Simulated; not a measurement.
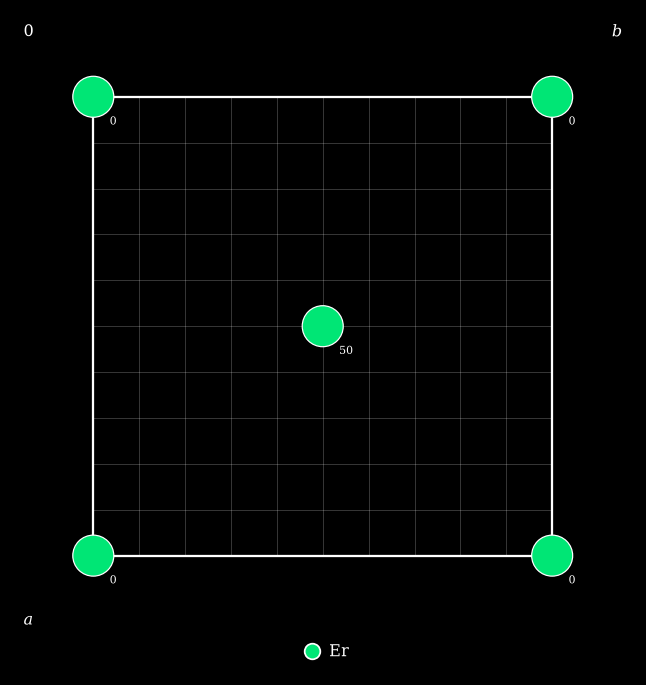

Plan of a unit cell projected along c (a down the page, b across); the numbers are heights in hundredths of c, and atoms on the cell's edges are repeated. The grid marks tenths of a and b. Source: the geometry relaxed with DFT, LDA (PW92), plane waves (420 eV) with PAW, scalar-relativistic; the starting structure was generated, so it need not be a known form of this composition. Symmetry computed with spglib at a tolerance of 0.002 Å; standard conventional cell.

a = 3.361 Å, b = 3.361 Å, c = 5.032 Å, α = 90.00°, β = 90.00°, γ = 90.00°.

Q: What does the cell contain?

A: 2 Er: Er, Z = 2.

Q: Which space group?

A: No. 139, I4/mmm, body-centred tetragonal.

Q: Give the fractional coordinates of all atoms, to two places.

A:
| atom | x | y | z |
| --- | --- | --- | --- |
| Er | 0.00 | 0.00 | 0.00 |
| Er | 0.50 | 0.50 | 0.50 |

The run behind this (2 atoms in its input) needed 85 s on 4 threads of AMD EPYC (Zen 3), with a peak memory of 0.55 GiB. The host was shared with other jobs. The program was a development build.
